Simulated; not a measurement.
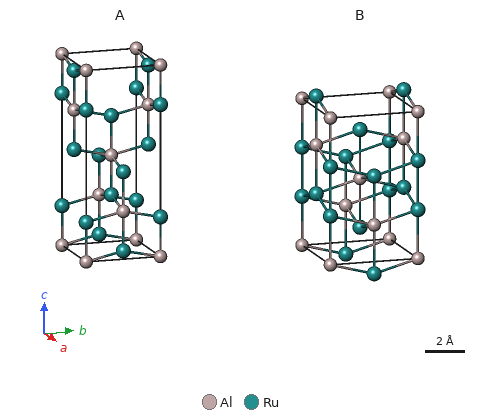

Two geometries of crystalline AlRu2 (built on the anatase_141 type) (coarse preliminary run), drawn at one scale. One is the start of a relaxation, the other its converged end. The picture is a ball-and-stick view of the conventional cell (2 times the calculation's cell), seen slightly off an axis. Lengths and directions refer to the drawn axes.

All numbers below come from DFT PBE, scalar-relativistic, plane waves, PAW. Settings: plane-wave cutoff 420 eV; k-point mesh 6 × 6 × 6; occupations gaussian; smearing width 0.1 eV; no spin polarisation; cell and atoms relaxed; force threshold 0.04 eV/Å; at most 70 steps.

### Which of the two is the end point?

Structure B is the relaxed one. Case: anatase type (I4_1/amd, No. 141). The largest moves relative to the cell, 0.99 Å, are those of Ru atoms. Al stays in place. The volume changes by +6.3 %, with a = b 4.084 → 4.809 Å (+17.7 %), c 10.266 → 7.875 Å (−23.3 %). Among the contacts that change: Ru–Ru 6.024 → 2.637 Å, Ru–Ru 4.015 → 2.495 Å, Ru–Ru 2.641 → 4.058 Å, Al–Ru 2.121 → 2.619 Å. New near contacts form: Ru–Ru (4.02 → 2.50 Å), Ru–Ru (6.02 → 2.64 Å). Bond angles that change, for instance: Ru–Al–Ru 102.3° → 74.9°, Ru–Al–Ru 77.7° → 105.1°, Al–Ru–Al 102.3° → 74.9°. The space group stays I4_1/amd (No. 141). The energy falls by 11.957 eV per cell of the calculation in 14 accepted moves (16 points after the start). The largest force component goes from 4.9 to 0.0011 eV/Å. Pressure: 70.96 GPa at the start and 0.00 GPa at the end. At 2 points the geometry stayed and the basis and grid were re-selected for the new cell (energy shift of 0.134 eV per cell of the calculation at most each time). The run took 55 s on 1 thread of Intel(R) Xeon(R) 6975P-C (Granite Rapids), on a shared host, peak memory 0.46 GiB.
